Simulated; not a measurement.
# Transmission past a defect: Al wire along [111], 6 atoms a period, Mn in place of one Al, part 2 of 4

What does the defect do to the conductance?

DFT PBE, plane waves, PAW; relaxation of a wire's period (the session's first sound run).

So far. Step 2 (The relaxed wire): The cell's length comes to 4.974 Å with spin left out. That is -29 % against the start, more than a small adjustment. 2 contacts a cell pass between under 1.1 and over 1.27 times the sum of covalent radii, so the wire has rearranged from the shape that names it.

## Step 3: The perfect wire

This step: DFT PBE, plane waves, PAW; channels and complex bands of a perfect wire.

At the relaxed period the Bloch states of the perfect wire are found at each energy: those that move forward count the open channels, and those that decay describe how a disturbance dies away inside the wire itself. An energy step of 0.035 eV is under the 0.039 eV that the program asks for its thermal average at 300 K.

File input.yaml:

```yaml
crystal:
  lattice:
    - [9.657, 0.0, 0.0]
    - [0.0, 10.099, 0.0]
    - [0.0, 0.0, 4.9736978033]
  atoms:
    - { symbol: Al, position: [0.349823278, 0.499982483, 0.0] }
    - { symbol: Al, position: [0.748743884, 0.499982483, 0.0] }
    - { symbol: Al, position: [0.549378251, 0.384890835, 0.30877157] }
    - { symbol: Al, position: [0.549202182, 0.665821279, 0.190077721] }
    - { symbol: Al, position: [0.549378251, 0.615074131, 0.69122843] }
    - { symbol: Al, position: [0.549202182, 0.334143687, 0.809922279] }
kpoints:
  mp_grid: { grid: [1, 1, 17] }
scf:
  occupations: { method: fermi_dirac, width: 0.05 }
hamiltonian:
  xc: pbe
output:
  transmission:
    e_range: [-1.26, 1.26]
    de: 0.035
    kmesh: [1, 1]
    reduced_basis: true
    leads: [[0, 0]]
basis:
  ecutwfc: "350 eV"
```

Run with:

```console
dft run input.yaml --threads 4 --pin off --max-ram 16384MiB --backend cpu --events-out ev --progress --plain --runs-dir out
```

Numbers of over 12 decimals in the logs are rounded to 6 here.

Output:

```text
Warning: basis.ecutwfc = 350 eV is below the records' recommended 420 eV, and the density's cutoff is lower with it unless basis.ecutrho_ratio is high enough to keep the records' density cutoff: compare with a run at a higher cutoff
[...]
Crystal: 6 atoms, lattice volume = 485.065 Å³
Basis set: ecut = 350 eV, 7229 PW (Γ)
Bands: 15, of which v1, the nominal top of the filled ones, is band 9 counted from 1 (8 counted from 0)
Symmetry: 2 space group operations
[...]
k-points: 9 of 17
[...]
SCF iter   1: F=—  HF=-3219.493721 eV  |F-HF|=—  |Δ(HF+E_count)|=         —  Δρ=2.95e-3  dr2=1.39e-1  ethr=1.77e-3  ⟨swp⟩=9.9  Hψ=1122  notcnv=0
[...]
SCF iter   7: F=-3219.460979 eV  HF=-3219.460979 eV  |F-HF|=1.33e-8  |Δ(HF+E_count)|=   2.76e-7  Δρ=1.40e-6  dr2=1.67e-8  ethr=5.56e-10  ⟨swp⟩=8.2  Hψ=531  notcnv=0
SCF 1 converged in 7 iterations: F = -3219.460979 eV  dr2 = 1.67e-8
[...]
transmission: 6 of 36 steps passed
transmission: 12 of 36 steps passed
[...]
transmission: 36 of 36 steps passed
SCF converged after 7 iterations
Free energy (F): -3219.460979 eV
[...]
Internal energy: -3219.439954 eV  (E = F + TS)
E sigma→0 (E₀):  -3219.450466 eV
Entropy (-TS):   -0.021025 eV (-3.504 meV/atom)
Fermi energy:    -2.049340 eV
[...]
--- Band table (eV; the first three rows and the last of 9) ---
  k-point 0: bands = [... 5 lower, -3.6173, -3.1359, -2.7543, -2.2522, -0.8921, -0.8021, -0.6923, -0.1529, ... 2 higher]
  k-point 1: bands = [... 5 lower, -3.5005, -3.1230, -2.7395, -2.4148, -1.0790, -0.6262, -0.6125, -0.1143, ... 2 higher]
  k-point 2: bands = [... 5 lower, -3.2531, -3.1280, -2.6959, -2.5593, -1.4309, -0.5577, -0.3629, 0.1259, ... 2 higher]
  k-point 8: bands = [... 5 lower, -3.1551, -3.0997, -2.4043, -2.1433, -2.0054, -0.2252, -0.0468, 0.0237, ... 2 higher]
--- Transmission ---
  basis      : 715 plane waves across, 6 finite elements along
  points     : 1, standing for a mesh of 1 x 1
  filling    : by the input's occupations and mesh, since the crystals that have channels conduct as metals do. If one of these is a semiconductor, that mesh has misplaced its level
  energies   : 73 from -1.260000 to 1.260000 eV about the Fermi level, 0.035000 eV apart; the leads are filled to 0.000000 eV, and channels, transmission and decay are at 0.000000 eV
  crystal 0  : Al6, at the sites [0, 0], period 4.9737 Å: whole cells are its period
    offset         : up to 0.0000 Å between an atom of the period and one for which it stands
    filled         : 11.0 meV under the level at which it is neutral
    channels       : 3.000000e0 a spin
    conductance    : 2.1086e14 S/m² at 300 K; may be off by some 0.0 % by where its bands' edges are placed, 3.1 % from the distance to neutral
```

It took 43 s on 4 threads of Arm Neoverse V1, shared host; peak memory 0.84 GiB.

In the SCF lines HF is the Harris–Foulkes energy and dr2 the Hartree energy of the density residual, in eV; the loop may stop once dr2 is under the threshold and the program's other checks hold. Hψ counts applications of the Hamiltonian.

Numbers from this step:

```
energy at zero smearing                                  : -3219.4505 eV
channels at the energy nearest the Fermi level, one spin : 3
conductance of the lead as this run defines it           : 2.654 G₀
band gap                                                 : 0 eV
```

Table of open channels of the lead, one spin by energy, zero at the Fermi level:

```
energy (eV)  open channels of the lead, one spin
     -1.190                                    1
     -1.015                                    2
     -0.805                                    2
     -0.595                                    3
     -0.385                                    5
     -0.210                                    4
      0.000                                    3
      0.210                                    3
      0.385                                    3
      0.595                                    3
      0.805                                    1
      1.015                                    1
      1.190                                    0
```

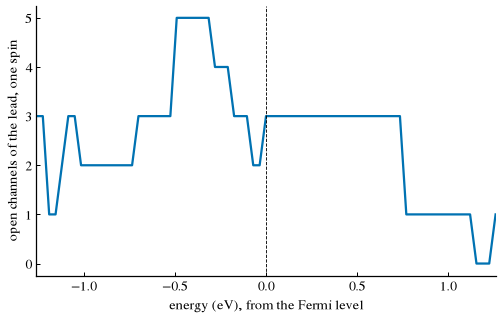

Open channels of the lead, one spin against energy.

The slowest values at each energy, most degenerate partners merged, listed up to 1.5 1/Å. Im kz of the slowest decaying states against energy, zero at the Fermi level:

```
energy (eV)  decay 1 (Å⁻¹)  decay 2 (Å⁻¹)  decay 3 (Å⁻¹)  decay 4 (Å⁻¹)
     -1.190         0.0105         0.0813          0.197          0.410
     -1.015         0.0467         0.0640          0.330          0.948
     -0.805         0.0519          0.181          0.189          0.913
     -0.595         0.0321          0.245          0.877          0.882
     -0.385          0.291          0.838          0.847           1.01
     -0.210         0.0413          0.317          0.804          0.817
      0.000         0.0679          0.115          0.337          0.761
      0.210         0.0861          0.188          0.347          0.714
      0.385         0.0925          0.216          0.351          0.671
      0.595         0.0927          0.232          0.349          0.614
      0.805         0.0350         0.0853          0.235          0.342
      1.015         0.0604         0.0679          0.229          0.330
      1.190         0.0265         0.0361         0.0635          0.217
```

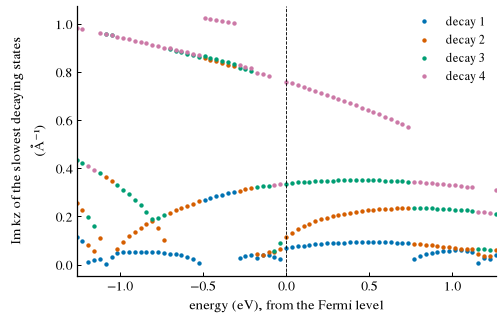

Im kz of the slowest decaying states against energy.

By hand: the program gives 2.1086 × 10^14 S/m² over the cell's cross-section of 97.53 Å² = 9.753 × 10^-19 m², so one cell conducts 2.056 × 10^-4 S. Divided by G0 = 2e²/h = 7.748 × 10^-5 S this is 2.65 G0, a resistance of 4.86 kΩ.

At the computed energy nearest the Fermi level there are 3 channels a spin, and the thermal average gives 2.65 G₀.

## Step 4: Relaxing the junction

This step: DFT PBE, plane waves, PAW; relaxation of a junction in a wire, ends held.

System of this step: Al wire along [111], 6 atoms a period, Mn in place of one Al. The cell holds 24 atoms: 23 Al and 1 Mn. Cell: a = 9.657 Å, b = 10.099 Å, c = 19.895 Å, α = 90.0°, β = 90.0°, γ = 90.0°. Regions: held atoms, 12 atoms (12 Al); free atoms, 12 atoms (11 Al and 1 Mn). Vacuum lies along a and b. The structure's axis is c.

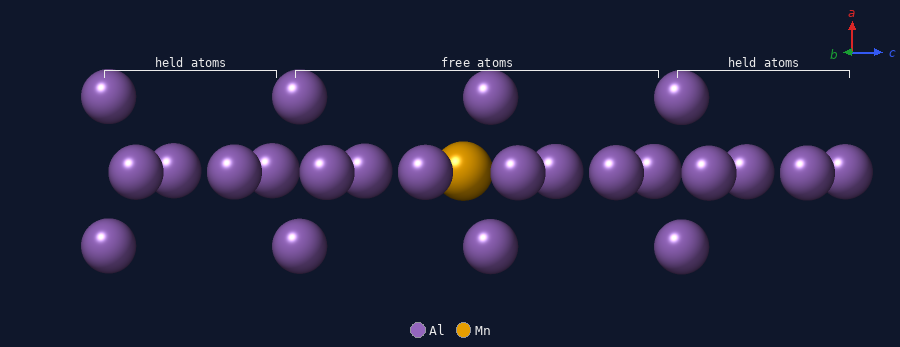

The cell of this step (aluminium purple, manganese orange).

12 atoms at the defect are free to relax, while 12 stay where the perfect wire has them, so that the ends still repeat as a lead. The cutoff is set under the files' recommended one to save time.

File input.yaml:

```yaml
crystal:
  lattice:
    - [9.657, 0.0, 0.0]
    - [0.0, 10.099, 0.0]
    - [0.0, 0.0, 19.8947912133]
  atoms:
    - { symbol: Al, position: [0.349823278, 0.499982483, 0.0] }
    - { symbol: Al, position: [0.748743884, 0.499982483, 0.0] }
    - { symbol: Al, position: [0.549378251, 0.384890835, 0.077192893] }
    - { symbol: Al, position: [0.549202182, 0.665821279, 0.04751943] }
    - { symbol: Al, position: [0.549378251, 0.615074131, 0.172807107] }
    - { symbol: Al, position: [0.549202182, 0.334143687, 0.20248057] }
    - { symbol: Al, position: [0.349823278, 0.499982483, 0.25] }
    - { symbol: Al, position: [0.748743884, 0.499982483, 0.25] }
    - { symbol: Al, position: [0.549378251, 0.384890835, 0.327192893] }
    - { symbol: Al, position: [0.549202182, 0.665821279, 0.29751943] }
    - { symbol: Al, position: [0.549378251, 0.615074131, 0.422807107] }
    - { symbol: Mn, position: [0.549202182, 0.334143687, 0.45248057], spin: 4.0 }
    - { symbol: Al, position: [0.349823278, 0.499982483, 0.5] }
    - { symbol: Al, position: [0.748743884, 0.499982483, 0.5] }
    - { symbol: Al, position: [0.549378251, 0.384890835, 0.577192893] }
    - { symbol: Al, position: [0.549202182, 0.665821279, 0.54751943] }
    - { symbol: Al, position: [0.549378251, 0.615074131, 0.672807107] }
    - { symbol: Al, position: [0.549202182, 0.334143687, 0.70248057] }
    - { symbol: Al, position: [0.349823278, 0.499982483, 0.75] }
    - { symbol: Al, position: [0.748743884, 0.499982483, 0.75] }
    - { symbol: Al, position: [0.549378251, 0.384890835, 0.827192893] }
    - { symbol: Al, position: [0.549202182, 0.665821279, 0.79751943] }
    - { symbol: Al, position: [0.549378251, 0.615074131, 0.922807107] }
    - { symbol: Al, position: [0.549202182, 0.334143687, 0.95248057] }
magnetization:
  spin_polarized: true
kpoints:
  mp_grid: { grid: [1, 1, 2] }
scf:
  occupations: { method: fermi_dirac, width: 0.1 }
hamiltonian:
  xc: pbe
relax:
  constraints: [{ sites: [0, 1, 2, 3, 4, 5, 18, 19, 20, 21, 22, 23] }]
  f_tol: 0.06
  max_steps: 35
basis:
  ecutwfc: "350 eV"
```

Output:

```text
[...]
Crystal: 24 atoms, lattice volume = 1940.260 Å³
Basis set: ecut = 350 eV, 28871 PW (Γ), exchange–correlation on 120×128×250 points (8 copies of the dense FFT grid, shifted against one another)
Bands: 68, of which v1, the nominal top of the filled ones, is band 42 counted from 1 (41 counted from 0)
Symmetry: 1 space group operations
[...]
k-points: 2
[...]
Starting moments: Σ|m| = 4 μB on 1 of 24 sites
[...]
SCF iter   1: F=—  HF=-16244.194705 eV  |F-HF|=—  |Δ(HF+E_count)|=         —  Δρ=9.25e-3 (↑8.97e-3 ↓9.25e-3)  dr2=2.67e1  dr2_m=5.53e-2  M=3.561 μB ∫|m|=4.686 μB  β_m=0.30  ethr=3.10e-3  ⟨swp⟩=9.0  Hψ=1666  notcnv=0
[...]
spin=Collinear: LDOS preconditioning applied to the charge; magnetization (m = ρ↑ − ρ↓) channel mixes plain (no charge-response kernel on spin).
SCF iter   2: F=—  HF=-16239.787876 eV  |F-HF|=—  |Δ(HF+E_count)|=    4.41e0  Δρ=5.49e-3 (↑5.23e-3 ↓5.49e-3)  dr2=8.10e0  dr2_m=3.28e-2  M=3.782 μB ∫|m|=4.821 μB  β_m=0.46  ethr=3.10e-3  ⟨swp⟩=3.0  Hψ=639  notcnv=0  defer=13
[...]
SCF iter   9: F=-16238.248964 eV  HF=-16238.248968 eV  |F-HF|=3.36e-6  |Δ(HF+E_count)|=   8.50e-6  Δρ=5.94e-6 (↑5.94e-6 ↓5.81e-6)  dr2=6.04e-6  dr2_m=3.54e-7  M=4.034 μB ∫|m|=5.210 μB  ethr=4.33e-8  ⟨swp⟩=2.0  Hψ=830  notcnv=0
SCF 1 converged in 9 iterations: F = -16238.248964 eV  dr2 = 6.04e-6
[...]
relax step   1: F+E_penalty+E_count = -16238.24896438 eV  Δ(F+E_penalty+E_count) = +0.000e0 eV  max|allowed force component| = 3.208e-1 eV/Å  Δτ_max = 0.0000 Å  (9 SCF iters, dr2 threshold 9.00e-5 eV, accepted)
[...]
Starting moments: Σ|m| = 4 μB on 1 of 24 sites; this step starts from the density that it was given
[...]
SCF iter   7: F=-16238.316074 eV  HF=-16238.316074 eV  |F-HF|=1.49e-7  |Δ(HF+E_count)|=   2.64e-6  Δρ=3.66e-6 (↑3.66e-6 ↓3.65e-6)  dr2=6.45e-7  dr2_m=1.89e-7  M=3.905 μB ∫|m|=5.194 μB  ethr=4.94e-9  ⟨swp⟩=2.2  Hψ=876  notcnv=0
SCF 2 converged in 7 iterations: F = -16238.316074 eV  dr2 = 6.45e-7
relax step   2: F+E_penalty+E_count = -16238.31607424 eV  Δ(F+E_penalty+E_count) = -6.711e-2 eV  max|allowed force component| = 1.751e-1 eV/Å  Δτ_max = 0.1068 Å  (7 SCF iters, dr2 threshold 6.43e-6 eV, accepted)
SCF iter   1: F=—  HF=-16238.338360 eV  |F-HF|=—  |Δ(HF+E_count)|=         —  Δρ=6.18e-4 (↑5.72e-4 ↓6.18e-4)  dr2=3.52e-2  dr2_m=3.58e-3  M=3.854 μB ∫|m|=5.174 μB  β_m=0.65  ethr=3.88e-4  ⟨swp⟩=4.0  Hψ=698  notcnv=0  defer=8
[...]
SCF iter   8: F=-16238.336011 eV  HF=-16238.336011 eV  |F-HF|=2.14e-8  |Δ(HF+E_count)|=   1.33e-7  Δρ=9.39e-7 (↑9.39e-7 ↓5.63e-7)  dr2=4.21e-8  dr2_m=4.69e-9  M=3.848 μB ∫|m|=5.184 μB  ethr=1.19e-10  ⟨swp⟩=3.0  Hψ=974  notcnv=0
SCF 3 converged in 8 iterations: F = -16238.336011 eV  dr2 = 4.21e-8
relax step   3: F+E_penalty+E_count = -16238.33601124 eV  Δ(F+E_penalty+E_count) = -1.994e-2 eV  max|allowed force component| = 9.554e-2 eV/Å  Δτ_max = 0.1141 Å  (8 SCF iters, accepted)
[...]
relax step   4: F+E_penalty+E_count = -16238.34164897 eV  Δ(F+E_penalty+E_count) = -5.638e-3 eV  max|allowed force component| = 7.486e-2 eV/Å  Δτ_max = 0.1150 Å  (8 SCF iters, accepted)
[...]
relax step   5: F+E_penalty+E_count = -16238.34597717 eV  Δ(F+E_penalty+E_count) = -4.328e-3 eV  max|allowed force component| = 1.880e-2 eV/Å  Δτ_max = 0.0244 Å  (8 SCF iters, accepted)
[...]
relax step   6: F+E_penalty+E_count = -16238.34590856 eV  Δ(F+E_penalty+E_count) = +6.861e-5 eV  max|allowed force component| = 1.872e-2 eV/Å  Δτ_max = 0.0175 Å  (7 SCF iters, rejected (line search))
[...]
SCF iter   3: F=-16238.345977 eV  HF=-16238.345977 eV  |F-HF|=1.58e-8  |Δ(HF+E_count)|=   1.38e-8  Δρ=7.11e-7 (↑4.97e-7 ↓7.11e-7)  dr2=3.44e-8  dr2_m=4.09e-9  M=3.817 μB ∫|m|=5.203 μB  ethr=1.04e-10  ⟨swp⟩=2.8  Hψ=757  notcnv=0
SCF 7 converged in 3 iterations: F = -16238.345977 eV  dr2 = 3.44e-8
relax step   7: F+E_penalty+E_count = -16238.34597718 eV  Δ(F+E_penalty+E_count) = -6.759e-9 eV  max|allowed force component| = 1.877e-2 eV/Å  Δτ_max = 0.0000 Å  (3 SCF iters, accepted)
NSCF: frozen V_eff on 2 k-points
the band table was solved once a step of the walk had ended and its energy, with any forces and stress, was formed, with the checks that follow a solve (1847 applications of the Hamiltonian). They found nothing against the state; the energy, forces and stress were not computed again (output.eigenvalues in the input reference)
SCF converged after 3 iterations
Magnetization: 3.8166 μB (43.9083 up, 40.0917 down)
Absolute magnetization: 5.2186 μB (∫|ρ↑−ρ↓|, with the PAW one-centre terms)
[...]
Per-site moments (μB) at R_I (Å): [(0.00244469, 1.122569), (0.00248265, 1.123028), (0.00336639, 1.045070), (0.0047502, 1.045070), (0.00799398, 1.048090), (-0.00141425, 1.049695), (0.00641871, 1.122432), (0.00644015, 1.122539), (-0.024360, 1.052273), (0.0033937, 1.048090), (-0.023683, 1.050534), (3.592499, 1.049508), (-0.028445, 1.103984), (-0.028420, 1.104102), (-0.012836, 1.037335), (-0.027120, 1.059504), (-0.0018214, 1.059504), (0.00236091, 1.032114), (0.00182698, 1.122569), (0.00185565, 1.123028), (0.00657193, 1.032114), (-0.000190296, 1.049695), (0.00733912, 1.045070), (0.000925875, 1.045070)]
Free energy (F): -16238.345977 eV
[...]
Internal energy: -16237.950051 eV  (E = F + TS)
E sigma→0 (E₀):  -16238.148014 eV
Entropy (-TS):   -0.395926 eV (-16.497 meV/atom)
Fermi energy:    -1.919801 eV
[...]
--- Forces (eV/Å), atoms counted from 1 ---
  atom   1  Al    -0.01950440     0.00584576     0.01680822
  atom   2  Al     0.01994134     0.00593855     0.01676751
  atom   3  Al    -0.00035009     0.04286099     0.00730560
  atom   4  Al     0.00003901     0.03530514    -0.00599521
  atom   5  Al    -0.00016950    -0.07472616     0.04158234
  atom   6  Al    -0.00002923     0.11381880     0.13936961
  atom   7  Al     0.00822140    -0.00086247    -0.00666564
  atom   8  Al    -0.00832546    -0.00084773    -0.00658831
  atom   9  Al     0.00036748    -0.00561254     0.01857894
  atom  10  Al     0.00052473     0.01877372    -0.00660415
  atom  11  Al    -0.00039993     0.00565278     0.01086368
  atom  12  Mn     0.00001083     0.00460663    -0.00184615
  atom  13  Al     0.00374040     0.00000915     0.00152138
  atom  14  Al    -0.00377886    -0.00004329     0.00149743
  atom  15  Al     0.00001988    -0.00755915     0.00204170
  atom  16  Al     0.00002076    -0.00040232     0.01409129
  atom  17  Al    -0.00003063     0.00885317    -0.00471093
  atom  18  Al    -0.00005618     0.00538090     0.00257710
  atom  19  Al     0.00517239    -0.02453780    -0.04129857
  atom  20  Al    -0.00501681    -0.02423473    -0.04173573
  atom  21  Al    -0.00032795     0.06343856     0.20941663
  atom  22  Al     0.00010971    -0.05723318    -0.24142053
  atom  23  Al    -0.00013195    -0.04179240    -0.08967255
  atom  24  Al    -0.00006989    -0.07269816    -0.03588020
  max |Σ_I F_I| component: 6.58e-5 eV/Å
--- Band table (eV) ---
  k-point 0 ↑: bands = [... 38 lower, -2.4353, -2.3096, -2.2154, -2.1540, -2.0769, -1.9506, -1.7933, -1.7920, ... 22 higher]
  k-point 1 ↑: bands = [... 38 lower, -2.5656, -2.5066, -2.3617, -2.3072, -2.1937, -2.0958, -1.8668, -1.4089, ... 22 higher]
  k-point 0 ↓: bands = [... 38 lower, -2.1073, -2.0984, -1.9643, -1.6243, -1.4308, -1.1404, -0.9582, -0.9416, ... 22 higher]
  k-point 1 ↓: bands = [... 38 lower, -2.1790, -2.0911, -1.6554, -1.5988, -1.4682, -1.4412, -1.2102, -1.0059, ... 22 higher]
--- Relaxed structure (7 steps of the walk, 6 accepted, 0 SCFs on fresh bases) ---
  F+E_penalty+E_count = -16238.34597718 eV   max|allowed force component| = 1.877e-2 eV/Å
  atoms:
    - { symbol: Al, position: [0.349823278, 0.499982483, 0.0] }
    - { symbol: Al, position: [0.748743884, 0.499982483, 0.0] }
    - { symbol: Al, position: [0.549378251, 0.384890835, 0.077192893] }
    - { symbol: Al, position: [0.549202182, 0.665821279, 0.04751943] }
    - { symbol: Al, position: [0.549378251, 0.615074131, 0.172807107] }
    - { symbol: Al, position: [0.549202182, 0.334143687, 0.202481] }
    - { symbol: Al, position: [0.350961, 0.501040, 0.252712] }
    - { symbol: Al, position: [0.747663, 0.500928, 0.252693] }
    - { symbol: Al, position: [0.549328, 0.378029, 0.328753] }
    - { symbol: Al, position: [0.549354, 0.670986, 0.297326] }
    - { symbol: Al, position: [0.549159, 0.592934, 0.419051] }
    - { symbol: Mn, position: [0.549292, 0.341389, 0.456515] }
    - { symbol: Al, position: [0.353512, 0.501788, 0.505872] }
    - { symbol: Al, position: [0.744971, 0.501994, 0.505832] }
    - { symbol: Al, position: [0.549363, 0.386702, 0.582316] }
    - { symbol: Al, position: [0.549103, 0.681294, 0.545625] }
    - { symbol: Al, position: [0.549373, 0.612598, 0.669930] }
    - { symbol: Al, position: [0.549195, 0.326504, 0.704969] }
    - { symbol: Al, position: [0.349823278, 0.499982483, 0.75] }
    - { symbol: Al, position: [0.748743884, 0.499982483, 0.75] }
    - { symbol: Al, position: [0.549378251, 0.384890835, 0.827192893] }
    - { symbol: Al, position: [0.549202182, 0.665821279, 0.79751943] }
    - { symbol: Al, position: [0.549378251, 0.615074131, 0.922807107] }
    - { symbol: Al, position: [0.549202182, 0.334143687, 0.95248057] }
```

Elapsed: 72 s, on 4 threads; peak memory 2.3 GiB.

[end of part 2 of 4]

[Logs are printed without paths, hosts, clocks, repeated set-up lines and the standing remarks that a program may print on its own settings, such as how far it seeks lower states.]

[Hosts, paths, dates, database ids (printed as entryN), source tags and the programs' standing remarks are cut or masked in the printed files.]
